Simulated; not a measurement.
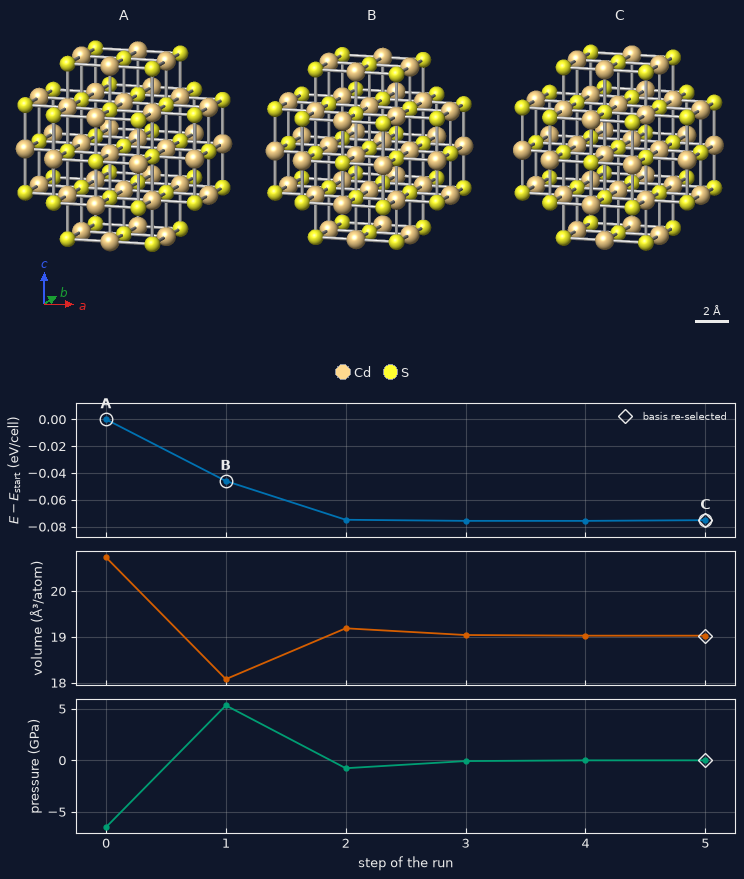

Frames of a relaxation of a crystal of CdS (built on the rocksalt type), marked on the history of the run. A ball-and-stick model of the conventional cell (4 times the calculation's cell), seen slightly off an axis. Lengths and directions refer to the drawn axes.

Computed with an electronic-structure code, DFT, LDA, plane waves, PAW. (plane-wave cutoff 420 eV; k-point mesh 8 × 8 × 8; occupations fermi dirac; smearing width 0.02 eV; no spin polarisation; cell and atoms relaxed; force threshold 0.005 eV/Å)

**Describe the path.**

The atoms keep their places relative to the cell (all moves are under 0.005 Å). Cell: a = b = c 5.495 → 5.339 Å (−2.8 %). Volume −8.2 %. Among the contacts that change: Cd–S 2.747 → 2.670 Å. The space group stays Fm-3m (No. 225). Over 4 accepted moves (5 points after the start) the energy falls by 75.1 meV per cell of the calculation. All forces vanish by symmetry, so only the cell relaxes. Pressure: −6.49 GPa at the start and 0.00 GPa at the end. At 1 point the geometry stayed and the basis and grid were re-selected for the new cell (energy shift of 0.5 meV per cell of the calculation at most each time). Cost: 3.9 s on 2 threads of Arm Neoverse V1 (shared host), peak memory 0.3 GiB. Energy changes below include the shifts from bases selected anew. From step 0 to 1: volume −12.8 %, energy −45.9 meV per cell of the calculation. From step 1 to 5: volume +5.2 %, energy −29.2 meV per cell of the calculation.

| step | E − E(0), meV/atom | pressure, GPa | volume, Å³/atom | note |
| --- | --- | --- | --- | --- |
| 0 | 0.00 | -6.49 | 20.736 |  |
| 1 | -22.95 | 5.33 | 18.081 |  |
| 2 | -37.39 | -0.76 | 19.188 |  |
| 3 | -37.80 | -0.07 | 19.042 |  |
| 4 | -37.80 | 0.00 | 19.028 |  |
| 5 | -37.54 | 0.00 | 19.028 | same geometry, new basis |
